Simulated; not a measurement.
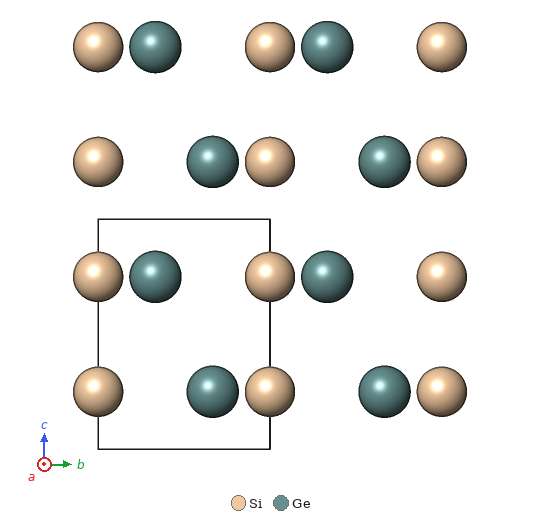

The picture looks along a close-packed row of the hexagonal mesh; c points upwards. Every atom sits on one of the three columns of the mesh; call them A, B, C in the order in which they first turn up. The sequence starts with the first layer at or above the cell's origin.

System SiGe (space group P6_3/mmc, No. 194); source of the atomic positions: the end point of a relaxation with DFT PBE, scalar-relativistic, plane waves, PAW; the starting structure was generated, so it need not be a known form of this composition.

> Read off the stacking sequence over one period.

Si(A)+Ge(B) – Si(A)+Ge(C) (two layers in 4.97 Å).

Heights of the layers:

| layer | atoms (column) | height (Å) | to next (Å) |
| --- | --- | --- | --- |
| 1 | Si(A)+Ge(B) | 1.24 | 2.49 |
| 2 | Si(A)+Ge(C) | 3.73 | 2.49 |

Run time: the PBE cell relaxation behind this (4 atoms in its input) took 44 s on one thread of Arm Neoverse V2, with a peak memory of 0.45 GiB. The host was shared, and the program was a development build.
